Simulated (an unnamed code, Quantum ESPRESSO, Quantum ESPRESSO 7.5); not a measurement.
# Charging H-SiC-H chair, 1 layer

Wanted: the capacitance of H-SiC-H chair, 1 layer by the effective screening medium.

Main program and level: Quantum ESPRESSO 7.5; plane-wave DFT, PBE, GBRV ultrasoft pseudopotentials (geometry by the unnamed code with PAW datasets; geometry under PBE).

## 1. The structure

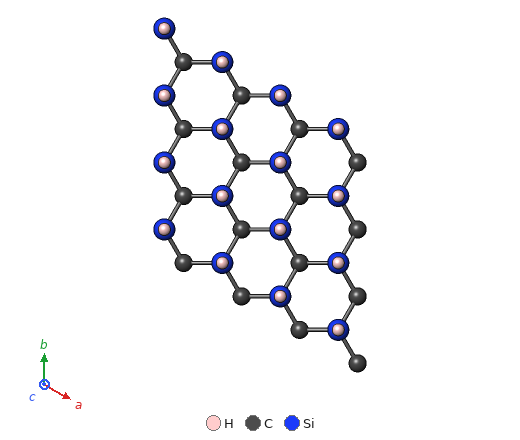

The starting structure, seen from above (hydrogen pink, carbon dark grey, silicon blue). 4×4×1 cells are drawn.

The cell holds 4 atoms: 2 H, 1 C and 1 Si. Its edges and angles: a = 3.086 Å, b = 3.086 Å, c = 19.113 Å, α = 90.0°, β = 90.0°, γ = 120.0°. Vacuum lies along c.

This sheet is a model structure: its symmetry is held, and its stability is not tested here.

## 2. Geometry from the unnamed code

A relaxation in the unnamed code fixes the structure of this slab for the runs on it.

File input.yaml:

```yaml
crystal:
  lattice:
    - [3.0855, 0.0, 0.0]
    - [-1.54275, 2.6721213834, 0.0]
    - [0.0, 0.0, 19.1133333333]
  atoms:
    - { symbol: H, position: [0.6666666667, 0.3333333333, 0.4185559819] }
    - { symbol: C, position: [0.6666666667, 0.3333333333, 0.4745378444] }
    - { symbol: Si, position: [0.3333333333, 0.6666666667, 0.5071503314] }
    - { symbol: H, position: [0.3333333333, 0.6666666667, 0.5814440181] }
kpoints:
  mp_grid: { grid: [12, 12, 1] }
hamiltonian:
  xc: pbe
scf:
  occupations: { method: fermi_dirac, width: 0.05 }
  convergence: { dr2_threshold: 1.0e-08 }
efield:
  axis: 3
  dipole_correction: true
  ramp_position: 0.97
  ramp_width: 0.04
relax:
  f_tol: 0.01
  cell: { fix: [c, alpha, beta] }
output:
  write_potential: true
  write_density: true
  volumetric_format: npy
```

The run is started by

```bash
$ dft run input.yaml --threads 2 --pin off --max-ram 4096MiB --backend cpu --events-out ev --progress --plain --runs-dir out
```

Numbers of over 12 decimals in the logs are rounded to 6 here.

The program printed:

```text
Warning: relax.cell: scf.convergence.dr2_threshold = 1e-8 eV is looser than the 4e-10 eV advised for a relaxation that steers and ends on the stress (1e-10 eV for each atom of the cell: 4). What an SCF threshold leaves in a stress goes as its square root, and in the free energy as the threshold itself, and one threshold admits the most on a small cell: [figures from the program's tests cut] Set scf.convergence.dr2_threshold to 4e-10 eV or tighter. The threshold is an SCF's pass mark: one that does not reach it within its budget of iterations ends unconverged, or closes short of it on a stop that the run arms, and scf.convergence.dr2_threshold's page says what that costs each kind of run
Engine: dft, aarch64-unknown-linux-gnu
Pseudopotentials: kind: paw
Pseudopotential: H, paw, valence charge 1, recommended cutoff 420 eV (normal), H.paw
Pseudopotential: C, paw, valence charge 4, recommended cutoff 420 eV (normal), C.paw
Pseudopotential: Si, paw, valence charge 4, recommended cutoff 420 eV (normal), Si.paw
Functional definition: PBE
  parameter kappa = 0.804
  parameter beta = 0.066725
  exchange = pbe_x(kappa = kappa, mu = beta*pi^2/3)
  correlation = pbe_c(beta = beta)
Crystal: 4 atoms, lattice volume = 157.586 Å³
Basis set: ecut = 420 eV, 3051 PW (Γ), exchange–correlation on 48×48×256 points (8 copies of the dense FFT grid, shifted against one another)
Bands: 9, of which v1, the nominal top of the filled ones, is band 5 counted from 1 (4 counted from 0)
Symmetry: 6 space group operations
Space group: P3m1 (ITA 156), of the structure as read, at distance tolerance 5.4e-5 Å
k-points: 19 of 144 (time reversal used)
Non-local potential: H, projectors of the file, l = 0: 2, l = 1: 1
Non-local potential: C, projectors of the file, l = 0: 2, l = 1: 2, l = 2: 1
Non-local potential: Si, projectors of the file, l = 0: 2, l = 1: 2, l = 2: 2
PAW form: soft (Blöchl's): semilocal exchange-correlation on the pseudo side does not see the compensation charge
PAW one-centre angular grid: H, 110 points (default); XC on 64 Gauss nodes
PAW one-centre angular grid: C, 110 points (default); XC on 64 Gauss nodes
PAW one-centre angular grid: Si, 110 points (default); XC on 64 Gauss nodes
Initial density: superposition of atomic densities (neutral atoms: chi_scale 0, normalization atom), corrected by the library's trained network
Initial wavefunctions: pseudopotential atomic-orbital guess
Functional: x = pbe(κ = 0.804, μ = 0.219515), c = pbe(β = 0.066725)
SCF iter   1: F=—  HF=-918.908154 eV  |F-HF|=—  |Δ(HF+E_count)|=         —  Δρ=1.84e-3  dr2=1.22e-2  ethr=1.77e-3  p=-0.046 e·Å  D=-5.27e-2 V/Å  ΔV_dip=1.01 eV  dr2_dipole=3.98e-5  V_vac-E_F(+/−)=3.88/2.88 eV  ⟨swp⟩=7.4  Hψ=1633  notcnv=0
efield: sawtooth ramp at fractional position 0.9700 (set: `efield.ramp_position`, or a place that a band, a saddle search or an elastic batch's reference lends), width 0.0400; the density the first Hamiltonian is built on has a dipole p = -0.046 e·Å; the dipole correction subtracts the counter field D = -5.27e-2 V/Å, which shifts the + side's vacuum level by +1.01 eV against the − side's; the planar-averaged density in the ramp window peaks in size at 2.0e-5 e/Å³
preconditioner: auto → none  [insulator: Δε(μ)=3.693 eV  Ē_g=11.746 eV  σ=0.050 eV  W_gap=1.00  n_scr=10 (ndim 8)  ℏωp=9.4 eV  f_vac=0.691  D(μ)=0.00/eV (n_scr^D=0)  ε∞_Penn≈1.6]
SCF iter   2: F=—  HF=-918.910272 eV  |F-HF|=—  |Δ(HF+E_count)|=   2.12e-3  Δρ=8.27e-4  dr2=5.66e-3  ethr=1.22e-4  p=-0.042 e·Å  D=-4.80e-2 V/Å  ΔV_dip=0.92 eV  dr2_dipole=1.74e-3  V_vac-E_F(+/−)=3.64/2.72 eV  ⟨swp⟩=3.0  Hψ=478  notcnv=0
SCF iter   3: F=—  HF=-918.909249 eV  |F-HF|=—  |Δ(HF+E_count)|=   1.02e-3  Δρ=5.61e-4  dr2=1.34e-3  ethr=5.66e-5  p=-0.059 e·Å  D=-6.81e-2 V/Å  ΔV_dip=1.30 eV  dr2_dipole=2.84e-5  V_vac-E_F(+/−)=3.88/2.58 eV  ⟨swp⟩=2.4  Hψ=306  notcnv=0
SCF iter   4: F=—  HF=-918.909275 eV  |F-HF|=—  |Δ(HF+E_count)|=   2.60e-5  Δρ=2.37e-4  dr2=2.24e-4  ethr=1.34e-5  p=-0.061 e·Å  D=-7.05e-2 V/Å  ΔV_dip=1.35 eV  dr2_dipole=5.08e-6  V_vac-E_F(+/−)=3.86/2.52 eV  ⟨swp⟩=2.5  Hψ=264  notcnv=0
SCF iter   5: F=—  HF=-918.909317 eV  |F-HF|=—  |Δ(HF+E_count)|=   4.17e-5  Δρ=5.64e-5  dr2=6.79e-6  ethr=2.24e-6  p=-0.063 e·Å  D=-7.18e-2 V/Å  ΔV_dip=1.37 eV  dr2_dipole=1.77e-8  V_vac-E_F(+/−)=3.85/2.48 eV  ⟨swp⟩=2.7  Hψ=293  notcnv=0
SCF iter   6: F=—  HF=-918.909360 eV  |F-HF|=—  |Δ(HF+E_count)|=   4.24e-5  Δρ=1.33e-5  dr2=1.87e-7  ethr=6.79e-8  p=-0.063 e·Å  D=-7.21e-2 V/Å  ΔV_dip=1.38 eV  dr2_dipole=4.96e-9  V_vac-E_F(+/−)=3.84/2.46 eV  ⟨swp⟩=2.5  Hψ=261  notcnv=0
SCF iter   7: F=—  HF=-918.909360 eV  |F-HF|=—  |Δ(HF+E_count)|=   3.36e-7  Δρ=3.07e-6  dr2=1.28e-8  ethr=1.87e-9  p=-0.063 e·Å  D=-7.21e-2 V/Å  ΔV_dip=1.38 eV  dr2_dipole=1.40e-11  V_vac-E_F(+/−)=3.84/2.46 eV  ⟨swp⟩=2.4  Hψ=271  notcnv=0
SCF iter   8: F=-918.909360 eV  HF=-918.909360 eV  |F-HF|=1.48e-10  |Δ(HF+E_count)|=   1.38e-9  Δρ=6.29e-7  dr2=7.62e-10  ethr=1.00e-10  p=-0.063 e·Å  D=-7.22e-2 V/Å  ΔV_dip=1.38 eV  dr2_dipole=7.08e-11  V_vac-E_F(+/−)=3.84/2.46 eV  ⟨swp⟩=8.9  Hψ=943  notcnv=0
SCF 1 converged in 8 iterations: F = -918.909360 eV  dr2 = 7.62e-10
  greatest PAW one-centre occupation: 0.649 electrons in one spin orbital (limit 2), on the C atom at site 1 (counted from 0), in its partial waves of l = 0
relax step   1: F+E_penalty+E_count = -918.90935988 eV  Δ(F+E_penalty+E_count) = +0.000e0 eV  max|allowed force component| = 2.117e0 eV/Å  Δτ_max = 0.0000 Å  P = +1.495 GPa  Ω = 157.586 Å³  fix = [c, alpha, beta]  reactions: c +3.022 GPa  (8 SCF iters, accepted)
Crystal: 4 atoms, lattice volume = 161.311 Å³
Basis set: ecut = 420 eV, 3123 PW (Γ), exchange–correlation on 48×48×256 points (8 copies of the dense FFT grid, shifted against one another)
Initial density: handed on by an earlier stage of this run
Initial wavefunctions: those handed on with the density
iter 1 solved again at ethr=3.68e-4 eV; its pass at ethr=3.10e-3 eV (dr2=3.68e-2 eV) is discarded
SCF iter   1: F=—  HF=-919.004392 eV  |F-HF|=—  |Δ(HF+E_count)|=         —  Δρ=3.42e-3  dr2=3.71e-2  ethr=3.68e-4  p=-0.064 e·Å  D=-7.22e-2 V/Å  ΔV_dip=1.38 eV  dr2_dipole=3.23e-3  V_vac-E_F(+/−)=3.84/2.47 eV  ⟨swp⟩=1.1  Hψ=1631  notcnv=0
[...]
SCF iter   5: F=—  HF=-919.004960 eV  |F-HF|=—  |Δ(HF+E_count)|=   5.46e-5  Δρ=5.78e-5  dr2=2.30e-6  ethr=4.49e-7  p=-0.081 e·Å  D=-9.06e-2 V/Å  ΔV_dip=1.73 eV  dr2_dipole=1.58e-9  V_vac-E_F(+/−)=4.33/2.60 eV  ⟨swp⟩=2.2  Hψ=231  notcnv=0
SCF iter   6: F=—  HF=-919.004980 eV  |F-HF|=—  |Δ(HF+E_count)|=   2.05e-5  Δρ=7.61e-6  dr2=7.43e-8  ethr=2.30e-8  p=-0.081 e·Å  D=-9.05e-2 V/Å  ΔV_dip=1.73 eV  dr2_dipole=5.00e-10  V_vac-E_F(+/−)=4.33/2.60 eV  ⟨swp⟩=1.7  Hψ=214  notcnv=0
SCF iter   7: F=-919.004980 eV  HF=-919.004980 eV  |F-HF|=5.55e-10  |Δ(HF+E_count)|=   3.39e-8  Δρ=1.66e-6  dr2=2.54e-9  ethr=1.00e-10  p=-0.081 e·Å  D=-9.05e-2 V/Å  ΔV_dip=1.73 eV  dr2_dipole=1.95e-11  V_vac-E_F(+/−)=4.33/2.60 eV  ⟨swp⟩=9.4  Hψ=1001  notcnv=0
SCF 3 converged in 7 iterations: F = -919.004980 eV  dr2 = 2.54e-9
  greatest PAW one-centre occupation: 0.645 electrons in one spin orbital (limit 2), on the C atom at site 1 (counted from 0), in its partial waves of l = 0
relax step   3: F+E_penalty+E_count = -919.00498040 eV  Δ(F+E_penalty+E_count) = -1.123e-2 eV  max|allowed force component| = 1.014e-1 eV/Å  Δτ_max = 0.0280 Å  P = +0.020 GPa  Ω = 161.282 Å³  energy of the carried Pulay correction = -1.521e-3 eV  fix = [c, alpha, beta]  reactions: c +0.024 GPa  (7 SCF iters, accepted)
[...]
relax step   4: F+E_penalty+E_count = -919.00508610 eV  Δ(F+E_penalty+E_count) = -1.057e-4 eV  max|allowed force component| = 6.605e-3 eV/Å  Δτ_max = 0.0024 Å  P = -0.002 GPa  Ω = 161.448 Å³  energy of the carried Pulay correction = -1.588e-3 eV  fix = [c, alpha, beta]  reactions: c +0.007 GPa  (5 SCF iters, accepted)
Initial wavefunctions: pseudopotential atomic-orbital guess (no wavefunctions were taken with the density)
iter 1 solved again at ethr=9.87e-7 eV; its pass at ethr=3.10e-3 eV (dr2=9.87e-5 eV) is discarded
SCF iter   1: F=—  HF=-919.005990 eV  |F-HF|=—  |Δ(HF+E_count)|=         —  Δρ=9.90e-5  dr2=1.00e-6  ethr=9.87e-7  p=-0.082 e·Å  D=-9.17e-2 V/Å  ΔV_dip=1.75 eV  dr2_dipole=5.01e-10  V_vac-E_F(+/−)=4.37/2.62 eV  ⟨swp⟩=3.3  Hψ=2130  notcnv=0
efield: sawtooth ramp at fractional position 0.9700 (set: `efield.ramp_position`, or a place that a band, a saddle search or an elastic batch's reference lends), width 0.0400; the density the first Hamiltonian is built on has a dipole p = -0.082 e·Å; the dipole correction subtracts the counter field D = -9.17e-2 V/Å, which shifts the + side's vacuum level by +1.75 eV against the − side's; the planar-averaged density in the ramp window peaks in size at 8.0e-7 e/Å³
preconditioner: auto → none  [insulator: Δε(μ)=3.749 eV  Ē_g=11.474 eV  σ=0.050 eV  W_gap=1.00  n_scr=10 (ndim 8)  ℏωp=9.2 eV  f_vac=0.701  D(μ)=0.00/eV (n_scr^D=0)  ε∞_Penn≈1.6]
SCF iter   2: F=—  HF=-919.006589 eV  |F-HF|=—  |Δ(HF+E_count)|=   5.99e-4  Δρ=4.95e-5  dr2=2.39e-7  ethr=1.00e-8  p=-0.082 e·Å  D=-9.17e-2 V/Å  ΔV_dip=1.75 eV  dr2_dipole=1.29e-9  V_vac-E_F(+/−)=4.36/2.61 eV  ⟨swp⟩=2.0  Hψ=277  notcnv=0
SCF iter   3: F=—  HF=-919.006886 eV  |F-HF|=—  |Δ(HF+E_count)|=   2.97e-4  Δρ=1.30e-5  dr2=1.45e-7  ethr=2.39e-9  p=-0.082 e·Å  D=-9.18e-2 V/Å  ΔV_dip=1.75 eV  dr2_dipole=1.67e-8  V_vac-E_F(+/−)=4.36/2.60 eV  ⟨swp⟩=2.0  Hψ=277  notcnv=0
SCF iter   4: F=—  HF=-919.006922 eV  |F-HF|=—  |Δ(HF+E_count)|=   3.60e-5  Δρ=2.81e-6  dr2=1.89e-8  ethr=1.45e-9  p=-0.082 e·Å  D=-9.17e-2 V/Å  ΔV_dip=1.75 eV  dr2_dipole=4.23e-9  V_vac-E_F(+/−)=4.36/2.60 eV  ⟨swp⟩=2.5  Hψ=252  notcnv=0
SCF iter   5: F=-919.006925 eV  HF=-919.006925 eV  |F-HF|=2.65e-7  |Δ(HF+E_count)|=   3.17e-6  Δρ=7.56e-7  dr2=3.29e-10  ethr=1.00e-10  p=-0.082 e·Å  D=-9.17e-2 V/Å  ΔV_dip=1.75 eV  dr2_dipole=1.64e-11  V_vac-E_F(+/−)=4.36/2.60 eV  ⟨swp⟩=13.1  Hψ=1484  notcnv=0
SCF 5 converged in 5 iterations: F = -919.006925 eV  dr2 = 3.29e-10
relax step   5: F+E_penalty+E_count = -919.00692532 eV  Δ(F+E_penalty+E_count) = -1.839e-3 eV  max|allowed force component| = 6.273e-3 eV/Å  Δτ_max = 0.0000 Å  P = +0.009 GPa  Ω = 161.448 Å³  fix = [c, alpha, beta]  reactions: c +0.002 GPa  stress off target by 1.20e-2 GPa on what of the cell is left free  SCF on the basis re-selected at this cell (its energy is not comparable with the rows above)  (5 SCF iters)
basis re-selected at this cell: Δ(F+E_penalty+E_count) = -1.839e-3 eV, ΔP = +0.011 GPa vs the last step (what re-selecting the basis moved, of the pressure what is left beyond the Pulay correction that the steps carried, after the strain that the cell walked since its last selection, with what the two solves' SCF thresholds leave and, on support functions, any second-order correction that the steps lacked; it is no m [...]
WARN: The output density's exchange-correlation potential varies sharply where the density is thin. Do not read a vacuum level from v_tot or v_xc, or from such a field of the output density. On a cell that repeats whose density bears no net charge and no dipole along the vacuum's axis use v_es (v_loc + v_h of the components); under efield.dipole_correction with no amplitude use v_es + v_field, which holds any externa [...]
SCF converged after 5 iterations
Free energy (F): -919.006925 eV
Harris-Foulkes:  -919.006925 eV  (|F-HF|=2.65e-7)
Internal energy: -919.006925 eV  (E = F + TS)
E sigma→0 (E₀):  -919.006925 eV
Fermi energy:    -1.402590 eV
Dipole field:    D = -0.091727 V/Å  (p = -0.081841 e·Å, saw-weighted, corrected)
Work function:   Φ+ = 4.3572 eV   Φ− = 2.6041 eV
Levels:          The Fermi level and band energies are counted from a zero that moves with the ramp; work functions are not
--- Per-component energies (eV) ---
  E_band       = -84.996437
  E_kinetic    = 160.669557
  E_local      = -2583.998982  (includes V_loc(G=0)·N_el)
  E_nonlocal   = 55.466139
  E_hartree    = 1212.136323
  E_xc         = -122.280947
  E_vxc        = -130.826442  (∫ρ·V_xc dr)
  E_paw        = -613.244352  (= ΣΔE_a)
  E_vpaw       = -10.626298  (= ΣTr[D̂ρ^β])
  E_aug_tail   = -0.002527  (compensation charges beyond the density's cutoff)
  E_efield     = 0.003754  (sawtooth field / dipole correction)
  E_vefield    = 0.049000  (∫n·V_field dr)
  E_ewald      = 972.244110
  E_smearing   = -0.000000  (= −TS)
  E_closure    = -0.000000  (closes the sum)
  Σ components = -919.006925   (vs F -919.006925, Δ=0.00e0)
--- Forces (eV/Å), atoms counted from 1 ---
  atom   1  H      0.00000000    -0.00000000     0.00498172
  atom   2  C      0.00000000     0.00000000    -0.00404562
  atom   3  Si     0.00000000    -0.00000000    -0.00626925
  atom   4  H      0.00000000     0.00000000     0.00534823
  max |Σ_I F_I| component: 1.51e-5 eV/Å
--- Stress (GPa, compression-positive) ---
        0.012037      -0.000000      -0.000000
       -0.000000       0.012037      -0.000000
       -0.000000      -0.000000       0.002159
  P = ⅓ Tr σ = 0.0087 GPa (0.087 kbar)
--- Band table (eV; the first three rows and the last of 19) ---
  k-point 0: bands = ["-16.6729", "-10.3013", "-5.6482", "-3.3023", "-3.3023", "0.4744", "1.7885", "2.3845", "2.4697"]
  k-point 1: bands = ["-16.5672", "-10.2242", "-5.6166", "-3.8581", "-3.4471", "0.6018", "1.9308", "2.5144", "2.7985"]
  k-point 2: bands = ["-16.2556", "-10.0112", "-5.5934", "-5.0394", "-3.8030", "0.9604", "2.3448", "2.6351", "2.9499"]
  k-point 18: bands = ["-13.7534", "-9.9944", "-7.7727", "-7.2000", "-5.4270", "1.9898", "3.9352", "3.9824", "6.1933"]
--- Relaxed structure (4 steps of the walk, 4 accepted, 1 SCFs on fresh bases) ---
  F+E_penalty+E_count = -919.00692532 eV   max|allowed force component| = 6.273e-3 eV/Å   (the final SCF, on the basis selected at the relaxed cell)
  cell:  # Å, volume = 161.4477 Å³
    - [3.123075, 0.0, 0]
    - [-1.561538, 2.704662, 0]
    - [0, 0, 19.1133333333]
  atoms:
    - { symbol: H, position: [0.666667, 0.333333, 0.417365] }
    - { symbol: C, position: [0.666667, 0.333333, 0.475285] }
    - { symbol: Si, position: [0.333333, 0.666667, 0.505375] }
    - { symbol: H, position: [0.333333, 0.666667, 0.583663] }
```

It took 9 s on 2 threads of Arm Neoverse V2, shared host; peak memory 0.4 GiB.

Step by step:

```tsv
step	energy less that of the first step (eV)	largest force component (eV/Å)	pressure (GPa)	volume (Å³)
1	0.0000	2.1166	1.49	157.59
2	-0.0844	0.5225	0.51	161.31
3	-0.0956	0.1014	0.02	161.28
4	-0.0957	0.0066	0.00	161.45
5*	-0.0976	0.0063	0.01	161.45
```

Relaxation steps marked * repeat the geometry before them on a plane-wave basis chosen anew for their cell, so energy and pressure can jump there.

Forces are held to the 6 operations that the run works with; a distortion that breaks them can't arise in this run.

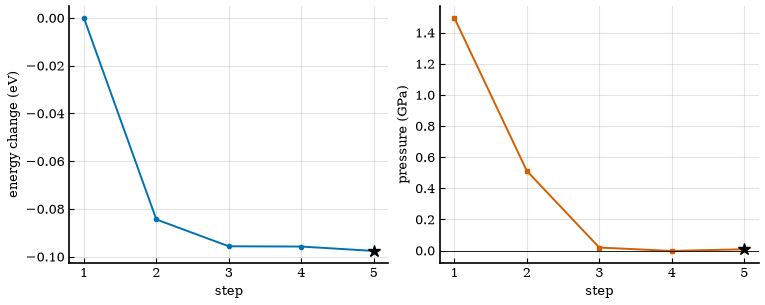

Energy and pressure along the relaxation. Stars mark steps on a basis chosen anew.

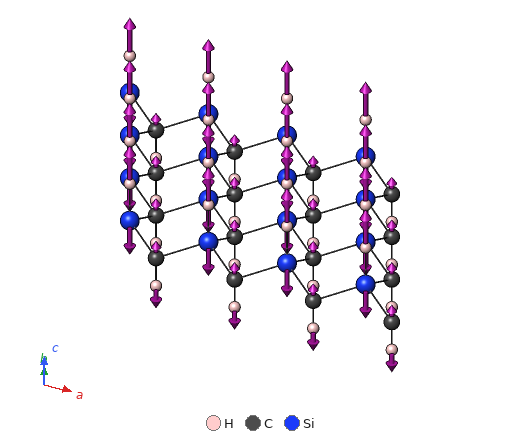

Displacements in the relaxation, exaggerated, measured against the changing cell; the longest in the cell stands for 0.04 Å. 4×4×1 cells are drawn.

```tsv
cell as run	before	after	change
a (Å)	3.086	3.123	+1.2 %
b (Å)	3.086	3.123	+1.2 %
```

The atoms that moved most (Å, along periodic axes as changes of fractional coordinates times the final cell, across vacuum about the mean position):

```tsv
atom	dx	dy	dz	length
H4	0.000	0.000	0.042	0.042
Si3	0.000	0.000	-0.034	0.034
H1	0.000	0.000	-0.023	0.023
C2	0.000	0.000	0.014	0.014
```

Final coordinates:

```xyz
4
Lattice="3.1231 0.0000 0.0000 -1.5615 2.7047 0.0000 0.0000 0.0000 19.1133" Properties=species:S:1:pos:R:3
H     1.5615    0.9016    7.9772
C     1.5615    0.9016    9.0843
Si    0.0000    1.8031    9.6594
H     0.0000    1.8031   11.1558
```

This step gave:

* free energy: -919.0069 eV
* Fermi energy: -1.403 eV
* gap by band count: 3.777 eV
* symmetry operations: 6
* dipole along the normal: -0.08184 e·Å
* vacuum level at the upper face over a Fermi level inside the gap: 4.357 eV
* vacuum level at the lower face over a Fermi level inside the gap: 2.604 eV

[end of part 1 of 4]

[Logs are printed without paths, hosts, clocks, repeated set-up lines and the standing remarks that a program may print on its own settings, such as how far it seeks lower states.]

[Hosts, paths, dates, database ids (printed as entryN), source tags and the programs' standing remarks are cut or masked in the printed files.]

[Maps of the electrostatic potential energy from the unnamed code leave out the sawtooth potential of an applied field or a dipole correction, so their vacuum need not be flat; planar profiles and work functions include it.]
